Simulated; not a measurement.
## Run report: Al64P64, single-point calculation (part 2 of 2)

Al64P64 (F-43m, 128 atoms in the cell); DFT, PBEsol, PAW, plane waves; cutoff 420 eV, 1×1×1 k-mesh, Fermi–Dirac smearing of 0.01 eV. The structure was built on a prototype by a generator.

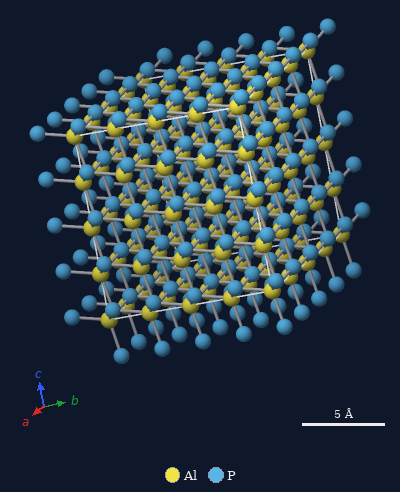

**Figure 1.** The structure (ball-and-stick view of the cell of the calculation, seen slightly off an axis; bonded neighbours outside the cell are drawn too).

## Output, continued
```
--- Forces (eV/Å), atoms counted from 1 ---
  atom   1  Al    -0.00632955    -0.00633167    -0.00633144
  atom   2  Al    -0.00633381    -0.00632750    -0.00633168
  atom   3  Al    -0.00633511    -0.00634095    -0.00632938
  atom   4  Al    -0.00633379    -0.00632743    -0.00633655
  atom   5  Al    -0.00633075    -0.00633097    -0.00633274
  atom   6  Al    -0.00633061    -0.00632814    -0.00632680
  atom   7  Al    -0.00633180    -0.00632758    -0.00632868
  atom   8  Al    -0.00633337    -0.00633096    -0.00633282
  atom   9  Al    -0.00632430    -0.00632740    -0.00632861
  atom  10  Al    -0.00632642    -0.00632999    -0.00633690
  atom  11  Al    -0.00632894    -0.00633651    -0.00632960
  atom  12  Al    -0.00632830    -0.00633650    -0.00633303
  atom  13  Al    -0.00632831    -0.00632746    -0.00633122
  atom  14  Al    -0.00632950    -0.00633099    -0.00632836
  atom  15  Al    -0.00633504    -0.00633401    -0.00633180
  atom  16  Al    -0.00633693    -0.00633030    -0.00632773
  atom  17  Al    -0.00633080    -0.00632983    -0.00633758
  atom  18  Al    -0.00633057    -0.00633706    -0.00633145
  atom  19  Al    -0.00633165    -0.00632572    -0.00633330
  atom  20  Al    -0.00632901    -0.00632872    -0.00632595
  atom  21  Al    -0.00632635    -0.00633289    -0.00633063
  atom  22  Al    -0.00633148    -0.00633211    -0.00633103
  atom  23  Al    -0.00633525    -0.00633027    -0.00633454
  atom  24  Al    -0.00632612    -0.00632772    -0.00632963
  atom  25  Al    -0.00633041    -0.00633016    -0.00633224
  atom  26  Al    -0.00633772    -0.00633162    -0.00632788
  atom  27  Al    -0.00633754    -0.00633302    -0.00632946
  atom  28  Al    -0.00633415    -0.00633211    -0.00633355
  atom  29  Al    -0.00632921    -0.00633275    -0.00632791
  atom  30  Al    -0.00632963    -0.00632981    -0.00633585
  atom  31  Al    -0.00633004    -0.00633455    -0.00632709
  atom  32  Al    -0.00632855    -0.00632800    -0.00632928
  atom  33  Al    -0.00633036    -0.00633598    -0.00632963
  atom  34  Al    -0.00632958    -0.00632718    -0.00633734
  atom  35  Al    -0.00633129    -0.00633115    -0.00632916
  atom  36  Al    -0.00632847    -0.00632678    -0.00633145
  atom  37  Al    -0.00633272    -0.00633476    -0.00633062
  atom  38  Al    -0.00633019    -0.00632928    -0.00633144
  atom  39  Al    -0.00632552    -0.00632790    -0.00632898
  atom  40  Al    -0.00633530    -0.00633015    -0.00632976
  atom  41  Al    -0.00633209    -0.00633220    -0.00633028
  atom  42  Al    -0.00633253    -0.00633125    -0.00633310
  atom  43  Al    -0.00633138    -0.00633342    -0.00633213
  atom  44  Al    -0.00633926    -0.00632731    -0.00633087
  atom  45  Al    -0.00632982    -0.00633056    -0.00633402
  atom  46  Al    -0.00633040    -0.00634119    -0.00633062
  atom  47  Al    -0.00632955    -0.00633005    -0.00633199
  atom  48  Al    -0.00632995    -0.00632914    -0.00632599
  atom  49  Al    -0.00633052    -0.00633339    -0.00633323
  atom  50  Al    -0.00633434    -0.00632803    -0.00633130
  atom  51  Al    -0.00633146    -0.00633390    -0.00633546
  atom  52  Al    -0.00633097    -0.00633526    -0.00632875
  atom  53  Al    -0.00633406    -0.00632917    -0.00633613
  atom  54  Al    -0.00632944    -0.00632395    -0.00632802
  atom  55  Al    -0.00633562    -0.00633227    -0.00632729
  atom  56  Al    -0.00633587    -0.00632877    -0.00633450
  atom  57  Al    -0.00632448    -0.00632921    -0.00633142
  atom  58  Al    -0.00632648    -0.00633058    -0.00632743
  atom  59  Al    -0.00632503    -0.00633266    -0.00633281
  atom  60  Al    -0.00632952    -0.00632753    -0.00633465
  atom  61  Al    -0.00633286    -0.00633636    -0.00632854
  atom  62  Al    -0.00632573    -0.00633104    -0.00632668
  atom  63  Al    -0.00633493    -0.00633251    -0.00633338
  atom  64  Al    -0.00633486    -0.00633148    -0.00632766
  atom  65  P      0.00631689     0.00633289     0.00633326
  atom  66  P      0.00632255     0.00632254     0.00632941
  atom  67  P      0.00633692     0.00633633     0.00633629
  atom  68  P      0.00633657     0.00632835     0.00633114
  atom  69  P      0.00633420     0.00632434     0.00632812
  atom  70  P      0.00633137     0.00631801     0.00632979
  atom  71  P      0.00633813     0.00633428     0.00632098
  atom  72  P      0.00632975     0.00634020     0.00633298
  atom  73  P      0.00632110     0.00632685     0.00632549
  atom  74  P      0.00632935     0.00632031     0.00633792
  atom  75  P      0.00632405     0.00633898     0.00632178
  atom  76  P      0.00633364     0.00633997     0.00633307
  atom  77  P      0.00632306     0.00633216     0.00633325
  atom  78  P      0.00632407     0.00632923     0.00632879
  atom  79  P      0.00634040     0.00633406     0.00633036
  atom  80  P      0.00634311     0.00632774     0.00633280
  atom  81  P      0.00632916     0.00633276     0.00633676
  atom  82  P      0.00633083     0.00633166     0.00632857
  atom  83  P      0.00633242     0.00632984     0.00633035
  atom  84  P      0.00632421     0.00632851     0.00633143
  atom  85  P      0.00632423     0.00632756     0.00633170
  atom  86  P      0.00632744     0.00632054     0.00633269
  atom  87  P      0.00632821     0.00633711     0.00632967
  atom  88  P      0.00632618     0.00633252     0.00631843
  atom  89  P      0.00633164     0.00632665     0.00633386
  atom  90  P      0.00632838     0.00632816     0.00633893
  atom  91  P      0.00633135     0.00633154     0.00632454
  atom  92  P      0.00632955     0.00633694     0.00633178
  atom  93  P      0.00633470     0.00633492     0.00632809
  atom  94  P      0.00633766     0.00633205     0.00633294
  atom  95  P      0.00633435     0.00632668     0.00632791
  atom  96  P      0.00633399     0.00632581     0.00632762
  atom  97  P      0.00632508     0.00633800     0.00632991
  atom  98  P      0.00633118     0.00632192     0.00632798
  atom  99  P      0.00633081     0.00632400     0.00633137
  atom 100  P      0.00632635     0.00633203     0.00633149
  atom 101  P      0.00632635     0.00633108     0.00633740
  atom 102  P      0.00632564     0.00632951     0.00632640
  atom 103  P      0.00632417     0.00631796     0.00632967
  atom 104  P      0.00633296     0.00631808     0.00633458
  atom 105  P      0.00632848     0.00633387     0.00632417
  atom 106  P      0.00633054     0.00634133     0.00632469
  atom 107  P      0.00633073     0.00633964     0.00633486
  atom 108  P      0.00632815     0.00633072     0.00632984
  atom 109  P      0.00633792     0.00632722     0.00633809
  atom 110  P      0.00633775     0.00633876     0.00633494
  atom 111  P      0.00633614     0.00633404     0.00632499
  atom 112  P      0.00633185     0.00632786     0.00632359
  atom 113  P      0.00632345     0.00632888     0.00632941
  atom 114  P      0.00631943     0.00633181     0.00633443
  atom 115  P      0.00633255     0.00633464     0.00633064
  atom 116  P      0.00633577     0.00632566     0.00633368
  atom 117  P      0.00634022     0.00633392     0.00632599
  atom 118  P      0.00632873     0.00632605     0.00632547
  atom 119  P      0.00633166     0.00632804     0.00633448
  atom 120  P      0.00633813     0.00633568     0.00633147
  atom 121  P      0.00632010     0.00632327     0.00633642
  atom 122  P      0.00632029     0.00633624     0.00632418
  atom 123  P      0.00632999     0.00633230     0.00633142
  atom 124  P      0.00632949     0.00632757     0.00633146
  atom 125  P      0.00632794     0.00633354     0.00632974
  atom 126  P      0.00632394     0.00632836     0.00632502
  atom 127  P      0.00634264     0.00633358     0.00633475
  atom 128  P      0.00634050     0.00632317     0.00632523
  max |Σ_I F_I| component: 5.12e-5 eV/Å
--- Stress (GPa, compression-positive) ---
        0.228693      -0.295389      -0.295389
       -0.295389       0.228693      -0.295389
       -0.295389      -0.295389       0.228693
  P = ⅓ Tr σ = 0.2287 GPa (2.287 kbar)
--- Band table (eV) ---
  k-point 0: bands = ["-6.4918", "-6.1540", "-5.9390", "-5.9390", "-5.9390", "-5.8231", "-5.8231", "-5.8231", "-5.7371", "-5.7371", ... 174 levels left out ..., "3.1869", "3.1869", "3.1869", "3.1869", "3.1869", "3.1869", "3.3647", "3.3647", "3.3647", "3.4142", "3.4142", "3.4142", "3.4435", "3.4435", "3.4435", "3.4435", "3.4435", "3.4435", "3.4981", "3.4981", "3.4981", "3.5052", "3.5052", "3.5052", "3.6644", "3.6644", "3.6644", "3.8602", "3.8602",
      "3.8602", "3.8726", "3.8726", "3.8726", "3.8785", "3.8785", "3.8785", "3.9339", "3.9339", "3.9339", "3.9671", "3.9671", "3.9671", "3.9671", "3.9671", "3.9671", "4.0670", "4.0670", "4.0670", "4.1181", "4.1181", "4.1181", "4.2152", "4.2152", "4.3398", "4.3398", "4.3398", "4.3420", "4.3420", "4.3420", "4.3810", "4.3810", "4.4962", "4.4962", "4.4962", "4.5692", "4.5771", "4.5771", "4.5771", "4.6645",
      "4.6645", "4.9178", "4.9178", "6.5589", "6.5589", "6.5589", "7.2284", "7.2284", "7.2284", "7.5107", "7.5107", "7.5107", "7.5856", "7.5856", "7.5856", "7.5936", "7.5936", "7.5936", "7.6890", "7.7212", "7.7212", "7.7212", "7.7212", "7.7212", "7.7212", "7.7483", "7.7483", "7.7483", "7.9188", "7.9188", "7.9188", "7.9541", "8.0459", "8.0459", "8.0459", "8.0541", "8.0541", "8.0541", "8.0541", "8.0541",
      "8.0541", "8.1148", "8.1148", "8.1148", "8.2647", "8.2647", "8.2647", "8.3465", "8.3465", "8.3465", "8.3527", "8.3966", "8.4660", "8.4660", "8.4660", "8.6845", "8.6845", "8.6845", "8.8330", "8.8330", "8.8330", "8.8330", "8.8330", "8.8330", "8.8690", "8.8690", "8.8690", "8.8690", "8.8690", "8.8690", "8.9178", "8.9178", "8.9178", "9.0997", "9.0997", "9.0997", "9.3577", "9.3577", "9.3577", "9.3962",
      "9.3962", "9.3962", "9.4962", "9.5229", "9.5229", "9.5529", "9.5529", "9.5529", "9.7215", "9.7215", "9.7378", "9.7378", "9.7378", "9.8550", "9.8550", "9.8550", "9.9379", "9.9379", "9.9565", "9.9565", "9.9701", "9.9701", "9.9701", "10.0427", "10.0427", "10.0427", "10.0427", "10.0427", "10.0427", "10.0718", "10.0718", "10.0718", "10.0933", "10.0933", "10.0933", "10.0933", "10.0933", "10.0933", "10.1378", "10.1378",
      "10.1378", "10.1378", "10.1378", "10.1378", "10.1862", "10.1862", "10.1862", "10.2749", "10.2749", "10.2749", "10.2986"]
--- Löwdin populations: 128 sites ---
  site symbol       q [e]
     0     Al      2.6120
     1     Al      2.6120
     2     Al      2.6120
     3     Al      2.6120
     4     Al      2.6120
     5     Al      2.6120
     6     Al      2.6120
     7     Al      2.6120
     8     Al      2.6120
     9     Al      2.6120
    10     Al      2.6120
    11     Al      2.6120
    12     Al      2.6120
    13     Al      2.6120
    14     Al      2.6120
    15     Al      2.6120
    16     Al      2.6120
    17     Al      2.6120
    18     Al      2.6120
    19     Al      2.6120
    20     Al      2.6120
    21     Al      2.6120
    22     Al      2.6120
    23     Al      2.6120
    24     Al      2.6120
    25     Al      2.6120
    26     Al      2.6120
    27     Al      2.6120
    28     Al      2.6120
    29     Al      2.6120
    30     Al      2.6120
    31     Al      2.6120
    32     Al      2.6120
    33     Al      2.6120
    34     Al      2.6120
    35     Al      2.6120
    36     Al      2.6120
    37     Al      2.6120
    38     Al      2.6120
    39     Al      2.6120
    40     Al      2.6120
    41     Al      2.6120
    42     Al      2.6120
    43     Al      2.6120
    44     Al      2.6120
    45     Al      2.6120
    46     Al      2.6120
    47     Al      2.6120
    48     Al      2.6120
    49     Al      2.6120
    50     Al      2.6120
    51     Al      2.6120
    52     Al      2.6120
    53     Al      2.6120
    54     Al      2.6120
    55     Al      2.6120
    56     Al      2.6120
    57     Al      2.6120
    58     Al      2.6120
    59     Al      2.6120
    60     Al      2.6120
    61     Al      2.6120
    62     Al      2.6120
    63     Al      2.6120
    64      P      5.3303
    65      P      5.3303
    66      P      5.3303
    67      P      5.3303
    68      P      5.3303
    69      P      5.3303
    70      P      5.3303
    71      P      5.3303
    72      P      5.3303
    73      P      5.3303
    74      P      5.3303
    75      P      5.3303
    76      P      5.3303
    77      P      5.3303
    78      P      5.3303
    79      P      5.3303
    80      P      5.3303
    81      P      5.3303
    82      P      5.3303
    83      P      5.3303
    84      P      5.3303
    85      P      5.3303
    86      P      5.3303
    87      P      5.3303
    88      P      5.3303
    89      P      5.3303
    90      P      5.3303
    91      P      5.3303
    92      P      5.3303
    93      P      5.3303
    94      P      5.3303
    95      P      5.3303
    96      P      5.3303
    97      P      5.3303
    98      P      5.3303
    99      P      5.3303
   100      P      5.3303
   101      P      5.3303
   102      P      5.3303
   103      P      5.3303
   104      P      5.3303
   105      P      5.3303
   106      P      5.3303
   107      P      5.3303
   108      P      5.3303
   109      P      5.3303
   110      P      5.3303
   111      P      5.3303
   112      P      5.3303
   113      P      5.3303
   114      P      5.3303
   115      P      5.3303
   116      P      5.3303
   117      P      5.3303
   118      P      5.3303
   119      P      5.3303
   120      P      5.3303
   121      P      5.3303
   122      P      5.3303
   123      P      5.3303
   124      P      5.3303
   125      P      5.3303
   126      P      5.3303
   127      P      5.3303
  spilling = 0.007222 (of n_electrons = 512.000000)
```

## Key numbers

```tsv
quantity	value
outcome	converged
space group (tolerance 0.01 Å)	F-43m (216)
electrons treated	512
free energy	−81003.9004 eV
Fermi energy	5.736 eV
pressure	0.23 GPa
largest force (length of the vector)	0.011 eV/Å
hardware	1 × NVIDIA GB300, 8 threads of Arm Neoverse-V2, shared host
wall time	20 s (CPU time 1.7 min)
peak memory	4.5 GiB
```

## Remarks

The k-point mesh may be coarse for a cell of this size, so the results may not be converged.
